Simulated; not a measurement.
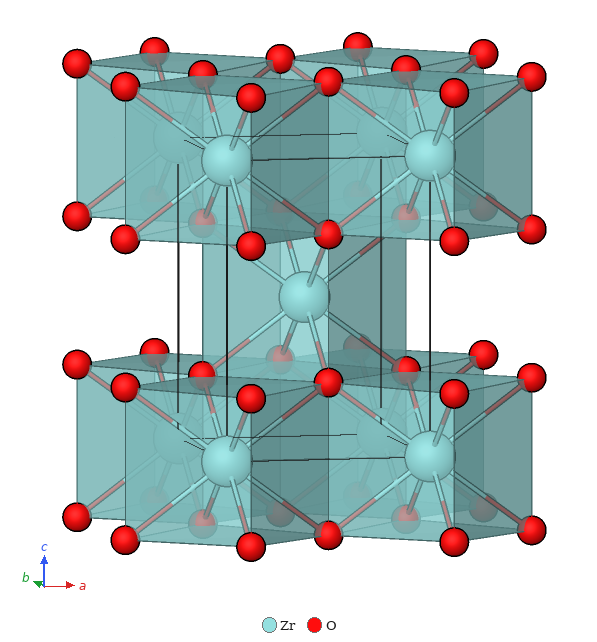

Polyhedral drawing of the structure, looking slightly off an axis. The edges of the conventional unit cell are marked. Some atoms of the next cells are drawn as well.

ZrO$_{2}$, space group Immm (No. 71), a = 3.502 Å, b = 3.696 Å, c = 5.089 Å, α = 90.00°, β = 90.00°, γ = 90.00°. The structure comes from a structure type filled with these elements by a generator (whether the compound takes this form wasn't checked). The cell was then strained or its atoms displaced on purpose. The program was used for an electronic-structure calculation on it.

This one geometry was computed with an electronic-structure code (DFT, plane waves, PAW) at three levels of theory: PBE, r2SCAN and HSE06. It was relaxed with r2SCAN and then strained.

Question: Which level gives the highest pressure at this volume, and what does that say about its equilibrium volume?

Answer: Highest: PBE (4.2 GPa), which points to the largest equilibrium volume. Lowest, with the smallest volume: HSE06 (-2.5 GPa). Levels within 0.5 GPa of each other can't be told apart.

Question: How does the band gap change with the level of theory?

Answer: PBE: a gap of 3.36 eV, indirect; r2SCAN: a gap of 3.88 eV, indirect; HSE06: a gap of 4.97 eV, indirect.

Question: Collect the results in a table.

Answer:
| level | cutoff (eV) | k-mesh of the run's cell | gap (eV) | pressure (GPa) |
| --- | --- | --- | --- | --- |
| PBE | 420 | 8×8×8 | 3.36 | 4.2 |
| r2SCAN | 500 | 8×8×8 | 3.88 | 0.4 |
| HSE06 | 420 | 6×6×6 | 4.97 | -2.5 |

Gaps are taken on the k-mesh, the band path or extra points of each run.

Wall times with 3 atoms in the input: PBE single point, 0.95 s; r2SCAN single point, 1.8 s; HSE06 single point, 24 s. They ran on 4 threads of Intel Xeon Platinum 8559C (Emerald Rapids). Launch command: `dft run input.yaml --threads 4 --pin off --max-ram 3686MiB --backend cpu --events-out ev --progress --plain --runs-dir out`. The times give a sense of scale, and aren't a controlled comparison. The hosts were shared, so the times are rough. The program was a development build.
